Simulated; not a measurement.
```
N Cl O
1.0
    -3.56455    0.00182   -0.10724
    -0.00274   -5.23229    0.00658
     0.26337    0.00803    5.78815
N Cl O
2 2 2
Direct
  0.05695 0.21880 0.84425
  0.94305 0.71885 0.15575
  0.50252 0.90266 0.77586
  0.49746 0.40273 0.22414
  0.04196 0.36986 0.70802
  0.95805 0.86996 0.29198
```

Space group P2₁ (the run itself found P1); a cell that goes back to a database of computed crystals (as listed there, or changed since), not necessarily the ambient phase; started from the AlClO-59 prototype, which need not be the ambient phase; changed on purpose from its base cell (shaken).

Computed with an electronic-structure code, DFT, PBEsol, plane waves, PAW.

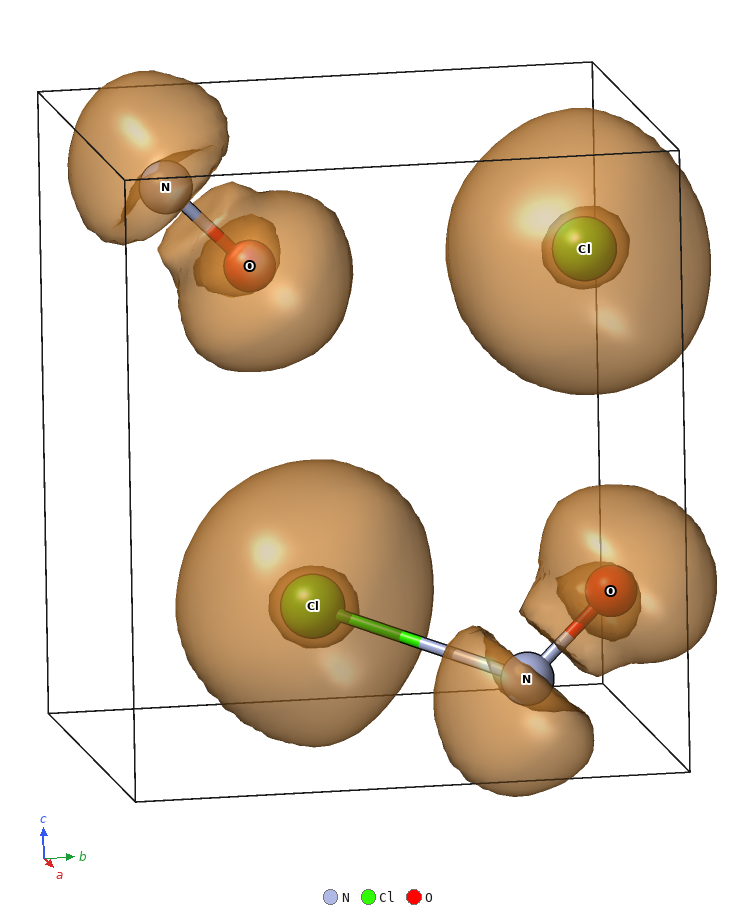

NClO. Isosurface of the electron localisation function at 0.7 (orange), seen slightly off an axis. Core shells and regions of very low density are left out. Sticks mark near contacts.

Core electrons are frozen (PAW), and the valence fields are smoothed inside the atomic spheres.

Identify the bonds, lone pairs and shells in this picture.

Answer. The ELF exceeds this value in two regions on O in which the atom's valence shell and bonds are merged, two lobes on N, pointing away from the bonds (lone pairs) and two regions wrapped around Cl (the valence shell of each), counted in one cell of 6 atoms. Any copies at cell faces, edges or corners count once. Profiles from the grid: N–O (1.12 Å): the ELF peaks at about 0.80 between the atoms (inside overlapping PAW spheres, so only a guide); a short, multiple covalent bond. N–Cl (2.35 Å): the ELF peaks at about 0.85 in the valence shell of N, 0.6 Å from its nucleus, and drops to about 0.30 between the two atoms.

Does the calculation make it a metal, or give it a gap?

Answer. It is gapped, with a Kohn–Sham gap of 1.6 eV on the k-point mesh, an upper bound to the gap of this method.

Time and hardware: the PBEsol relaxation behind this (6 atoms in its input) took 6.9 min of wall time on 2 threads of Arm Neoverse V2, with a peak memory of 0.43 GiB. Launch command: `dft run input.yaml --threads 2 --pin off --max-ram 2211MiB --backend cpu --events-out ev --progress --plain --runs-dir out`. The host was shared, and the program was a development build.
